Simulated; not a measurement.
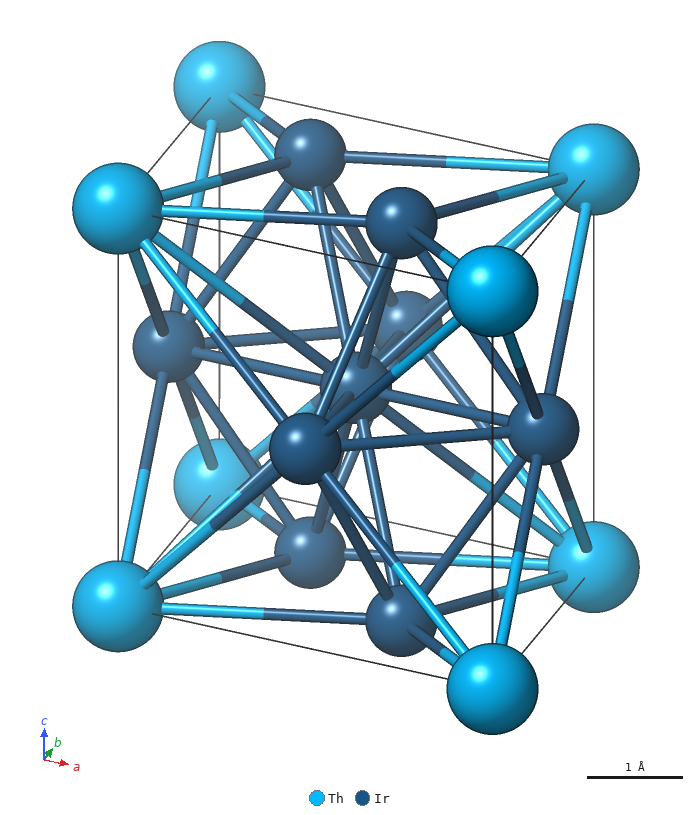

A ball-and-stick picture of a crystal structure, seen slightly off an axis. The parallelepiped is the conventional unit cell.

ThIr5, CaCu₅ type, space group P6/mmm (No. 191), a = 5.330 Å, b = 5.330 Å, c = 4.367 Å, α = 90.00°, β = 90.00°, γ = 120.00°. Provenance: a structure type known for this compound. Earlier steps of the study may have refined or changed the cell and positions. It was run through an electronic-structure code as a DFT input.

This one geometry was computed with an electronic-structure code (DFT, plane waves, PAW) at four levels of theory: r2SCAN, LDA, PBE with spin-orbit coupling and PBEsol.

Q: Which level gives the highest pressure at this volume, and what does that say about its equilibrium volume?

A: Highest: PBE with spin-orbit coupling (0.2 GPa), which points to the largest equilibrium volume. Lowest, with the smallest volume: LDA (-12.4 GPa). Levels within 0.5 GPa of each other can't be told apart.

Q: How does the band gap change with the level of theory?

A: All levels give a metal.

Q: Collect the results in a table.

A:
| level | cutoff (eV) | k-mesh of the run's cell | gap (eV) | pressure (GPa) |
| --- | --- | --- | --- | --- |
| r2SCAN | 500 | 6×6×8 | metal | -4.2 |
| LDA | 420 | 6×6×8 | metal | -12.4 |
| PBE with spin-orbit coupling | 420 | 6×6×8 | metal | 0.2 |
| PBEsol | 420 | 6×6×8 | metal | -8.2 |

Gaps are taken on the k-mesh, the band path or extra points of each run.

Wall times with 6 atoms in the input: LDA single point, 5 s; PBEsol single point, 5.1 s; r2SCAN single point, 13 s; PBE single point with spin-orbit coupling, 50 s. They ran on 4 threads of AMD EPYC 7R43 (Zen 3). Launch command: `dft run input.yaml --threads 4 --pin off --max-ram 8192MiB --backend cpu --events-out ev --progress --plain --runs-dir out`. The times give a sense of scale, and aren't a controlled comparison. The hosts were shared, and the program was a development build.
